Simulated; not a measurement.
System: GaP, space group F-43m (No. 216) (one of a set of cubic test structures, which need not be the stable phase).

Input of one of the runs behind the figure:
```
crystal:
  lattice:
    - [0.0, 2.736509509985, 2.736509509985]
    - [2.736509509985, 0.0, 2.736509509985]
    - [2.736509509985, 2.736509509985, 0.0]
  atoms:
    - { symbol: Ga, position: [0.0, 0.0, 0.0] }
    - { symbol: P, position: [0.25, 0.25, 0.25] }
kpoints:
  mp_grid: { grid: [4, 4, 4] }
hamiltonian:
  xc: hse06
  pseudopotentials: { kind: paw, source: dft }
scf:
  occupations: { method: fermi_dirac, width: 0.05 }
  convergence: { dr2_threshold: "1e-10 eV" }
  exx: { energy_threshold: "2e-8 eV", singularity: regularized }
output:
  forces: true
  stress: true
  eigenvalues: true
```

Command:
```bash
dft run input.yaml --threads 2
```

How it was computed, with a development build: equation of state of a cubic crystal from periodic Kohn-Sham density functional theory without spin, third-order Birch-Murnaghan fit to the free energies; pressure corrected for the finite basis. Level: HSE06.

```tsv
setting	value
structure type	zinc blende
atoms in cell	2
space group number	216
lattice centring	face-centred primitive
k mesh	4×4×4
occupation method	Fermi–Dirac
occupation width	0.05 eV
wave cutoff	1020 eV
datasets	hand-made PAW
density tolerance	1e-10 eV
bands	17
density cutoff ratio	5
search for lower states	default
exchange singularity	regularized
```

Describe the result: the energy above the lowest point against volume. The volume takes the values 19.24, 19.86, 20.49, 21.12, 21.75 Å³/atom.

A third-order Birch–Murnaghan fit gives V0 = 20.50 Å³/atom, B0 = 87.9 GPa and B′ = 4.3. The energy above the lowest point is 24.0 meV/atom at volume 19.24 Å³/atom and 18.6 meV/atom at 21.75 Å³/atom; the lowest computed point is at volume 20.49 Å³/atom (0.0 meV/atom), and no other minimum shows among the points.

```csv
volume (Å³/atom),energy above the lowest point (meV/atom)
19.24,24.0
19.86,5.8
20.49,0.0
21.12,4.8
21.75,18.6
```

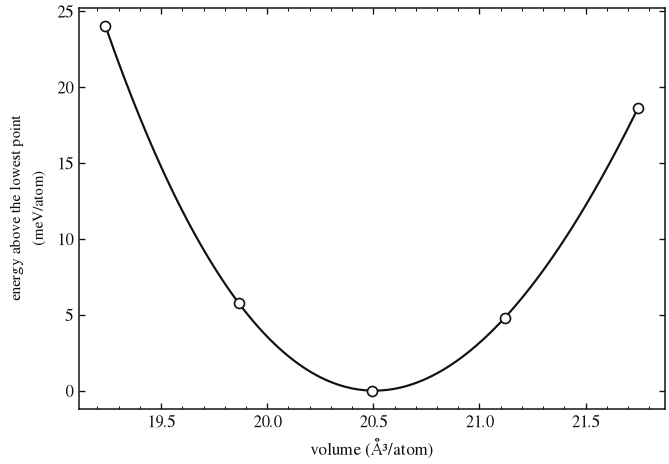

Limits of the calculation: modest k-mesh, values are not fully converged in k.
